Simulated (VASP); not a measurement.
```cif
data_structure
_symmetry_space_group_name_H-M 'P 1'
_symmetry_Int_Tables_number 1
_cell_length_a 7.5300
_cell_length_b 7.5300
_cell_length_c 11.0000
_cell_angle_alpha 90.000
_cell_angle_beta 90.000
_cell_angle_gamma 120.000
_cell_volume 540.15
loop_
_atom_site_label
_atom_site_type_symbol
_atom_site_fract_x
_atom_site_fract_y
_atom_site_fract_z
_atom_site_occupancy
B1 B 0.99909 0.99919 0.08580 1
B2 B 0.99900 0.33250 0.08587 1
B3 B 0.99887 0.66574 0.08599 1
B4 B 0.33238 0.99933 0.08583 1
B5 B 0.33243 0.33247 0.08587 1
B6 B 0.33227 0.66569 0.08567 1
B7 B 0.66592 0.99940 0.08583 1
B8 B 0.66583 0.33265 0.08611 1
B9 B 0.66588 0.66573 0.08605 1
N1 N 0.22128 0.11031 0.08578 1
N2 N 0.22128 0.44361 0.08584 1
N3 N 0.22129 0.77696 0.08621 1
N4 N 0.55464 0.11032 0.08614 1
N5 N 0.55464 0.44363 0.08598 1
N6 N 0.55463 0.77696 0.08643 1
N7 N 0.88798 0.11032 0.08580 1
N8 N 0.88796 0.44363 0.08597 1
N9 N 0.88796 0.77696 0.08592 1
K1 K 0.43352 0.79565 0.44383 1
```

Spin-polarised.

All numbers below come from Kohn-Sham DFT of a periodic cell, PBEsol, VASP PAW PBE potentials, recommended in VASP 6.6.1.

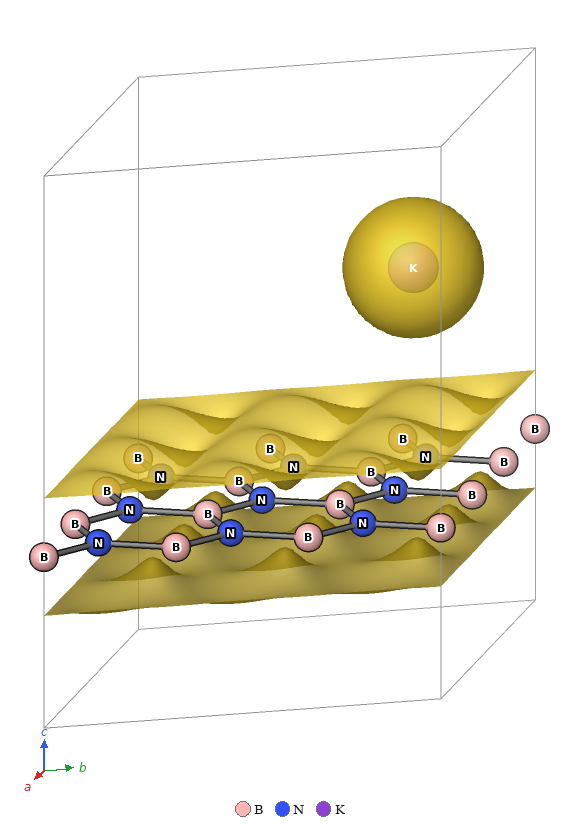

KB₉N₉ (slab). Isosurface of the valence charge density (pseudo) at 0.1 e/Å³ (yellow), seen slightly off an axis. Sticks mark near contacts.

In a PAW calculation such maps are meaningful between the atoms, not at the nuclei.

Which contacts does the surface bridge?

Answer. At this value the density is joined into sheets; it holds about 95 % of the electrons treated as valence. It bridges the shortest B–N (1.45 Å) contacts, where the density stays above the isovalue. It is pinched off along the shortest K–B (4.04 Å), K–N (4.05 Å) and K–N (4.22 Å) contacts. On the grid the lowest density along these lines, outside the cores, is 1.6 e/Å³ (B–N, 1.45 Å), 0.02 e/Å³ (K–B, 4.04 Å), 0.02 e/Å³ (K–N, 4.05 Å) and 0.01 e/Å³ (K–N, 4.22 Å).

The PBEsol single point behind this (19 atoms in its input) took 6.1 min on one MPI rank of Intel Xeon 6975P-C (Granite Rapids). The command was `mpirun -np 1 vasp_std > vasp.out`. The host was shared with other jobs, which can slow a run.
